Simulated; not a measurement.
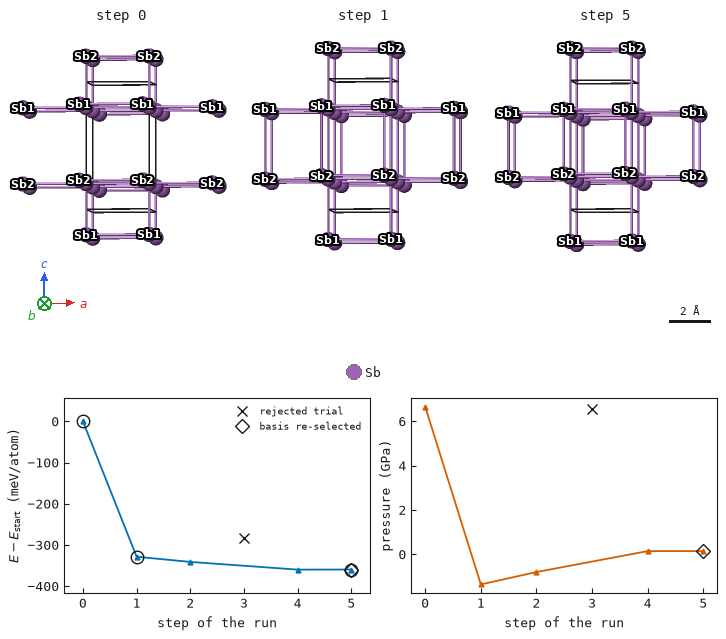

Frames of a relaxation of a crystal of Sb (a generated structure, set up in P4/mmm) (coarse preliminary run), marked on the history of the run. Style: ball-and-stick. Shown: the cell of the calculation, from a free direction.

Computed with an electronic-structure code, DFT PBE, scalar-relativistic, plane waves, PAW.

Input
```yaml
crystal:
  lattice:
    - [3.1558872, 0.0, 0.0]
    - [0.0, 3.1558872, 0.0]
    - [0.0, 0.0, 6.33645173]
  atoms:
    - { symbol: Sb, position: [0.0, 0.0, 0.79905063] }
    - { symbol: Sb, position: [0.0, 0.0, 0.20094937] }
basis:
  ecutwfc: 420
kpoints:
  mp_grid: { grid: [6, 6, 4] }
hamiltonian:
  xc: pbe
scf:
  occupations: { method: gaussian, width: 0.1 }
  lower_state_search: "off"
output:
  forces: true
  stress: true
  eigenvalues: true
relax:
  adjacent_minimum: "off"
  f_tol: 0.04
  max_steps: 70
  cell: { stress_tol: 0.4 }
```

Run as
```bash
dft run input.yaml --threads 1 --pin off --max-ram 2048MiB --backend cpu --events-out ev --progress --plain --runs-dir out
```

Question: Describe the path.

Answer: The energy falls by 359 meV per atom in 3 accepted moves (5 points after the start). The largest force component goes from 3.3 to 0.023 eV/Å. The pressure goes from 6.66 to 0.15 GPa. The line search rejected the trial step at point 3 of the run, counted from 0. The SCF was repeated once at an unchanged geometry on a basis and grid sized afresh for the cell, which shifted the energy by 0.2 meV per atom at most. The largest moves relative to the cell, 0.31 Å, are those of Sb1 and Sb2. Sb1 goes along −c. The drawn cell changes as follows: a = b 3.156 → 3.081 Å (−2.4 %), c 6.336 → 6.406 Å (+1.1 %); the volume changes by −3.6 %. Near-neighbour distances that change, for instance: Sb1–Sb2 2.547 → 3.196 Å, Sb1–Sb2 (another image) 3.790 → 3.210 Å, Sb1–Sb1 3.156 → 3.081 Å. The space group stays P4/mmm (No. 123). Cost: 14 s on 1 thread of Arm Neoverse V1, with other jobs on the host, peak memory 0.34 GiB. Energy changes below include the shifts from bases selected anew. From step 0 to 1: Sb atoms move most (0.20 Å), volume +1.7 %, energy −328 meV per atom. From step 1 to 5: Sb atoms move most (0.11 Å), volume −5.3 %, energy −31.0 meV per atom.
